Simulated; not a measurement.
# Run report: Mo, single-point calculation

Mo (slab, 5 atoms in the cell), computed with DFT, LDA, all-electron LAPW, scalar-relativistic, no spin polarisation.

It belongs to a series of runs on one base structure; here: field of 0.1 V/A along the normal, LAPW. Figures and captions count atoms from 1; the log counts them from 0 in places.

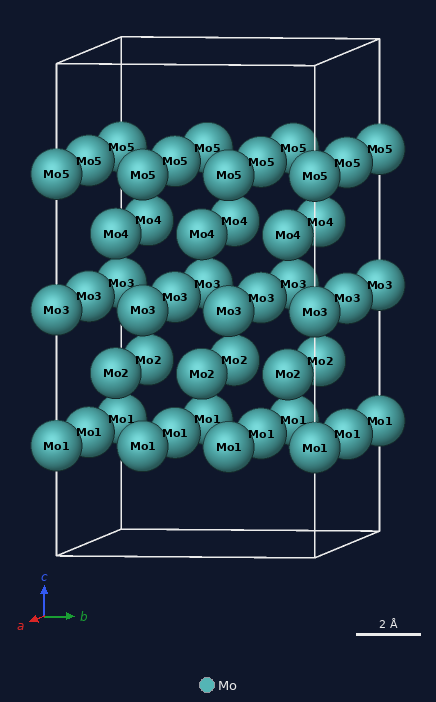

*The input geometry (spheres-only view of the 2 × 3 repeat of the cell, with the vacuum cut short, seen slightly off an axis; atoms are numbered from 1 in the order of the input). An atom can appear more than once, as a periodic image.*

## The input
```yaml
crystal:
  lattice:
    - [2.6943125793, 0.0, 0.0]
    - [-0.8981041931, 2.5402222606, 0.0]
    - [0.0, 0.0, 24.7996]
  atoms:
    - { symbol: Mo, position: [0.0, 0.0, 0.3262445383] }
    - { symbol: Mo, position: [0.5, 0.5, 0.4108297544] }
    - { symbol: Mo, position: [0.0, 0.0, 0.499999998] }
    - { symbol: Mo, position: [0.5, 0.5, 0.5891702487] }
    - { symbol: Mo, position: [0.0, 0.0, 0.6737554606] }
kpoints:
  mp_grid: { grid: [13, 13, 1] }
scf:
  occupations: { method: fermi_dirac, width: 0.05 }
hamiltonian:
  xc: lda
  pseudopotentials: { kind: all_electron, lapw: { basis_error: 0.001 } }
output:
  forces: true
  stress: true
  eigenvalues: true
efield:
  axis: 3
  amplitude: 0.1
  dipole_correction: true
```

Run on 2 threads of Arm Neoverse V1, 24 GiB of memory available, shared host.

Launched with:
```bash
dft run input.yaml --threads 2 --pin off --max-ram 4096MiB --backend cpu --events-out ev --progress --plain --runs-dir out
```

## What the program printed
```
LAPW: plane waves up to 8.491 Å⁻¹, error target 1.0e-3 eV per atom; small_component_spin mean_spin; Mo in spheres of 1.306 Å, 30 of its electrons in bands, Dirac shells [] (how accurate: hamiltonian.pseudopotentials.lapw.basis_error, Limitations)
Engine: dft, aarch64-unknown-linux-gnu
Pseudopotentials: kind: all_electron
Pseudopotential: Mo, LAPW, valence charge 30, lapw/all_electron/scalar/gaussian/Mo, Koelling and Harmon's equation, gaussian nucleus
Functional definition: SPW92
  exchange = slater_x
  correlation = pw_c
Crystal: 5 atoms, lattice volume = 169.732 Å³
Basis set: ecut = 274.6890495654363 eV, 1743 PW (Γ), exchange–correlation at level 2
Bands: 90, of which v1, the nominal top of the filled ones, is band 75 counted from 1 (74 counted from 0)
Symmetry: 4 space group operations
k-points: 49 of 169
Non-local potential: Mo, projectors of the file, none
Initial density: superposition of atomic densities (neutral atoms: chi_scale 0, normalization atom, screened)
Initial wavefunctions: plane waves of lowest kinetic energy (no species holds an atomic orbital)
Functional: x = slater, c = lda
iter 1 solved again at ethr=1.29e-2 eV; its pass at ethr=1.00e-1 eV (dr2=1.94e1 eV) is discarded
SCF iter   1: F=—  HF=-550325.311202 eV  |F-HF|=—  |Δ(HF+E_count)|=         —  Δρ=4.50e-2  dr2=1.94e1  ethr=1.29e-2  p=0.046 e·Å  D=4.87e-2 V/Å  ΔV_dip=-1.21 eV  dr2_dipole=1.79e-3  V_vac-E_F(+/−)=7.02/6.07 eV  ⟨swp⟩=2.0  Hψ=25977  notcnv=0
efield: sawtooth ramp at fractional position 0.9500 (placed from the atoms, in the widest stretch of the axis that holds none; the zero of the levels goes with the place), width 0.1000; the density the first Hamiltonian is built on has a dipole p = 0.046 e·Å; the dipole correction subtracts the counter field D = 4.87e-2 V/Å, which shifts the + side's vacuum level by -1.21 eV against the − side's; the planar-averaged density in the ramp window peaks in size at 5.8e-6 e/Å³
preconditioner: auto → LDOS  [metal: Δε(μ)=0.011 eV  Ē_g=6.212 eV  σ=0.050 eV  W_gap=0.05  n_scr=48 (ndim 8)  ℏωp=15.6 eV  f_vac=0.522  D(μ)=4.96/eV (n_scr^D=18)  β→1.0]
SCF iter   2: F=—  HF=-550322.166959 eV  |F-HF|=—  |Δ(HF+E_count)|=    3.14e0  Δρ=2.06e-2  dr2=3.17e0  ethr=1.29e-2  p=0.049 e·Å  D=5.25e-2 V/Å  ΔV_dip=-1.30 eV  dr2_dipole=1.38e-3  V_vac-E_F(+/−)=5.02/4.16 eV  ⟨swp⟩=3.0  Hψ=12426  notcnv=0
iter 3 solved again at ethr=1.38e-4 eV; its pass at ethr=2.11e-3 eV (dr2=2.07e-1 eV) is discarded
SCF iter   3: F=—  HF=-550321.445514 eV  |F-HF|=—  |Δ(HF+E_count)|=   7.21e-1  Δρ=6.53e-3  dr2=2.07e-1  ethr=1.38e-4  p=0.047 e·Å  D=5.06e-2 V/Å  ΔV_dip=-1.25 eV  dr2_dipole=1.33e-6  V_vac-E_F(+/−)=5.47/4.57 eV  ⟨swp⟩=2.0  Hψ=23771  notcnv=0
SCF iter   4: F=—  HF=-550321.369257 eV  |F-HF|=—  |Δ(HF+E_count)|=         —  Δρ=1.98e-3  dr2=7.29e-3  ethr=1.38e-4  p=0.048 e·Å  D=5.09e-2 V/Å  ΔV_dip=-1.26 eV  dr2_dipole=2.75e-6  V_vac-E_F(+/−)=5.29/4.39 eV  ⟨swp⟩=3.0  Hψ=14422  notcnv=0
the basis was enlarged: its passes take 1.7 MiB over the memory plan, 2 of 2 planned eigensolver slots
SCF iter   5: F=—  HF=-550321.367487 eV  |F-HF|=—  |Δ(HF+E_count)|=   1.77e-3  Δρ=5.10e-4  dr2=1.15e-3  ethr=4.86e-6  p=0.048 e·Å  D=5.08e-2 V/Å  ΔV_dip=-1.26 eV  dr2_dipole=3.05e-8  V_vac-E_F(+/−)=5.26/4.36 eV  ⟨swp⟩=3.0  Hψ=13881  notcnv=0
SCF iter   6: F=—  HF=-550321.367134 eV  |F-HF|=—  |Δ(HF+E_count)|=   3.53e-4  Δρ=1.24e-4  dr2=4.40e-5  ethr=7.66e-7  p=0.048 e·Å  D=5.08e-2 V/Å  ΔV_dip=-1.26 eV  dr2_dipole=5.38e-11  V_vac-E_F(+/−)=5.24/4.35 eV  ⟨swp⟩=2.3  Hψ=13210  notcnv=0
SCF iter   7: F=—  HF=-550321.367134 eV  |F-HF|=—  |Δ(HF+E_count)|=   2.34e-7  Δρ=4.86e-5  dr2=8.51e-6  ethr=2.93e-8  p=0.048 e·Å  D=5.08e-2 V/Å  ΔV_dip=-1.26 eV  dr2_dipole=9.40e-11  V_vac-E_F(+/−)=5.24/4.34 eV  ⟨swp⟩=2.1  Hψ=13197  notcnv=0
SCF iter   8: F=—  HF=-550321.367135 eV  |F-HF|=—  |Δ(HF+E_count)|=   1.07e-6  Δρ=1.26e-5  dr2=1.89e-6  ethr=5.67e-9  p=0.048 e·Å  D=5.08e-2 V/Å  ΔV_dip=-1.26 eV  dr2_dipole=1.73e-9  V_vac-E_F(+/−)=5.23/4.33 eV  ⟨swp⟩=3.0  Hψ=13927  notcnv=0
SCF iter   9: F=-550321.367135 eV  HF=-550321.367135 eV  |F-HF|=3.49e-9  |Δ(HF+E_count)|=   2.64e-7  Δρ=3.26e-6  dr2=6.01e-8  ethr=1.26e-9  p=0.048 e·Å  D=5.08e-2 V/Å  ΔV_dip=-1.26 eV  dr2_dipole=4.42e-11  V_vac-E_F(+/−)=5.23/4.33 eV  ⟨swp⟩=3.0  Hψ=13656  notcnv=0
SCF 1 converged in 9 iterations: F = -550321.367135 eV  dr2 = 6.01e-8
SCF converged after 9 iterations
Free energy (F): -550321.367135 eV
Harris-Foulkes:  -550321.367135 eV  (|F-HF|=3.49e-9)
Internal energy: -550321.332415 eV  (E = F + TS)
E sigma→0 (E₀):  -550321.349775 eV
Entropy (-TS):   -0.034720 eV (-6.944 meV/atom)
Fermi energy:    8.145975 eV
Dipole field:    D = 0.050803 V/Å  (p = 0.047653 e·Å, saw-weighted, corrected)
Work function:   not extracted (applied field tilts the vacuum); planar V_es + V_field profile in the machine report
Levels:          The Fermi level and band energies are counted from a zero that moves with the ramp; work functions are not
--- Per-component energies (eV) ---
  E_band       = -22666.598206
  E_kinetic    = 570130.344544
  E_xc         = -16282.917426
  E_efield     = -0.003555  (sawtooth field / dipole correction)
  E_electrostatic = -1104168.755978  (all electrons and nuclei)
  E_smearing   = -0.034720  (= −TS)
  E_closure    = 0.000000  (closes the sum)
  E_atoms      = -550263.201634  (free atoms, spherical and without spin; not in F)
  Σ components = -550321.367135   (vs F -550321.367135, Δ=0.00e0)
  Basis errors (estimates in eV, not in F): energy 3.1e-4 per atom: plane waves 2.7e-4 (1.5e-4 summed), levels above the bands 8.4e-41, relativity 9.1e-9, radial functions 4.0e-5, core shells 6.1e-7; eigenvalues (radial functions only) 9.3e-7; not estimated: angular momenta, meshes, grids; target (lapw.basis_error) 1.0e-3; muffin-tin radii Mo 1.306 Å
--- Forces (eV/Å), atoms counted from 1 ---
  atom   1  Mo    -0.00000000     0.00000000    -0.00653362
  atom   2  Mo     0.00000000    -0.00000000     0.01032332
  atom   3  Mo    -0.00000000     0.00000000    -0.00328737
  atom   4  Mo     0.00000000    -0.00000000    -0.00024790
  atom   5  Mo     0.00000000    -0.00000000    -0.00027469
  max |Σ_I F_I| component: 2.03e-5 eV/Å
--- Stress (GPa, compression-positive) ---
       -2.603164       0.079517       0.000000
        0.079517      -2.546937      -0.000000
        0.000000      -0.000000       0.004263
  P = ⅓ Tr σ = -1.7153 GPa (-17.153 kbar)
--- Band table (eV; the first three rows and the last of 49) ---
  k-point 0: bands = ["-367.1207", "-367.1202", "-367.1189", "-367.1184", "-367.1136", "-367.1123", "-367.1104", "-367.1029", "-367.0933", "-366.9644", "-366.9629", "-366.9503", "-366.9490", "-366.9329", "-366.9314", "-209.7011", "-209.6993", "-209.6955", "-209.6937", "-209.6846", "-209.6840", "-209.6712", "-209.6693", "-209.6645", "-209.6629", "-209.6626", "-209.6610", "-209.6596", "-209.6496", "-209.6440", "-209.5304", "-209.5290", "-209.5193", "-209.5177", "-209.5070", "-209.5057", "-209.4933", "-209.4919", "-209.4827", "-209.4814", "-53.0407", "-52.9757", "-52.8336", "-52.6607", "-52.6527", "-27.7742", "-27.5093", "-26.9938", "-26.7544", "-26.6553", "-26.5110", "-26.4269", "-26.3281", "-26.3264", "-26.2911", "-26.2841", "-26.1785", "-26.1603", "-26.0686", "-26.0674", "1.0723", "1.9986", "2.6031", "2.9748", "3.0053", "4.5564", "4.8922", "5.6129", "6.3045", "6.4596", "6.5962", "6.7477", "6.7761", "6.8812", "7.2147", "7.7283", "8.6815", "9.2344", "9.4171", "9.4758", "9.6099", "9.6850", "9.7807", "9.8599", "9.9346", "10.0160", "10.1223", "10.3938", "10.5017", "11.4918"]
  k-point 1: bands = ["-367.1207", "-367.1202", "-367.1189", "-367.1184", "-367.1136", "-367.1123", "-367.1104", "-367.1029", "-367.0933", "-366.9644", "-366.9629", "-366.9503", "-366.9490", "-366.9329", "-366.9314", "-209.7011", "-209.6993", "-209.6955", "-209.6937", "-209.6846", "-209.6840", "-209.6712", "-209.6693", "-209.6645", "-209.6629", "-209.6626", "-209.6610", "-209.6596", "-209.6496", "-209.6440", "-209.5304", "-209.5290", "-209.5193", "-209.5177", "-209.5070", "-209.5057", "-209.4933", "-209.4919", "-209.4827", "-209.4814", "-53.0281", "-52.9648", "-52.8258", "-52.6540", "-52.6466", "-27.7497", "-27.5013", "-27.0297", "-26.7855", "-26.6501", "-26.5945", "-26.3804", "-26.3651", "-26.3635", "-26.3299", "-26.3179", "-26.2017", "-26.1873", "-26.0987", "-26.0973", "1.2706", "2.1872", "2.7930", "3.1723", "3.2004", "4.6148", "4.9341", "5.6368", "6.2141", "6.3165", "6.4911", "6.5768", "6.8487", "6.8822", "7.2261", "7.9601", "8.3194", "8.9255", "9.1375", "9.2291", "9.5337", "9.5467", "9.7284", "9.8929", "10.0282", "10.0509", "10.2904", "10.5624", "10.8517", "11.8025"]
  k-point 2: bands = ["-367.1207", "-367.1202", "-367.1189", "-367.1184", "-367.1136", "-367.1123", "-367.1104", "-367.1029", "-367.0933", "-366.9644", "-366.9629", "-366.9503", "-366.9490", "-366.9329", "-366.9314", "-209.7011", "-209.6993", "-209.6955", "-209.6937", "-209.6846", "-209.6840", "-209.6712", "-209.6693", "-209.6645", "-209.6629", "-209.6626", "-209.6610", "-209.6596", "-209.6496", "-209.6440", "-209.5304", "-209.5290", "-209.5193", "-209.5177", "-209.5070", "-209.5057", "-209.4933", "-209.4919", "-209.4827", "-209.4814", "-52.9924", "-52.9342", "-52.8048", "-52.6357", "-52.6300", "-27.6808", "-27.4870", "-27.1383", "-26.9029", "-26.7451", "-26.6629", "-26.4840", "-26.4719", "-26.4096", "-26.3952", "-26.3385", "-26.3092", "-26.2558", "-26.1302", "-26.1223", "1.8096", "2.6595", "3.2868", "3.6485", "3.6646", "4.7589", "5.0180", "5.6681", "5.8349", "6.0929", "6.2920", "6.3794", "6.4263", "7.2842", "7.5791", "7.6096", "8.0387", "8.6244", "9.0342", "9.0707", "9.2783", "9.4795", "9.7194", "9.8867", "10.0881", "10.3741", "10.7122", "10.7273", "11.0005", "12.4561"]
  k-point 48: bands = ["-367.1207", "-367.1202", "-367.1189", "-367.1184", "-367.1136", "-367.1123", "-367.1104", "-367.1029", "-367.0933", "-366.9644", "-366.9629", "-366.9503", "-366.9490", "-366.9329", "-366.9314", "-209.7011", "-209.6993", "-209.6955", "-209.6937", "-209.6846", "-209.6840", "-209.6711", "-209.6693", "-209.6645", "-209.6629", "-209.6626", "-209.6610", "-209.6596", "-209.6496", "-209.6440", "-209.5304", "-209.5291", "-209.5193", "-209.5177", "-209.5070", "-209.5057", "-209.4933", "-209.4919", "-209.4827", "-209.4814", "-52.7401", "-52.6943", "-52.5876", "-52.4219", "-52.4188", "-27.8316", "-27.7301", "-27.5193", "-27.3299", "-27.3197", "-27.2832", "-27.2784", "-27.2161", "-27.1163", "-26.9581", "-26.7477", "-26.6951", "-26.6687", "-26.4146", "-26.2801", "2.5117", "2.6374", "2.8146", "3.0103", "3.4458", "3.5697", "3.8222", "4.7968", "4.9324", "5.7352", "6.8200", "7.6152", "8.6532", "8.7896", "9.0889", "9.6676", "9.8978", "9.9747", "10.6442", "11.4450", "11.6588", "12.0877", "12.2963", "12.6419", "12.9691", "13.0247", "13.0277", "15.0392", "16.0071", "16.3544"]
```

## Key numbers

- outcome: converged
- electrons in bands: 150
- free energy: −550321.3671 eV
- Fermi energy: 8.146 eV
- largest force (length of the vector): 0.010 eV/Å
- wall time: 4.3 min (CPU time 8.5 min)
- peak memory: 1.2 GiB
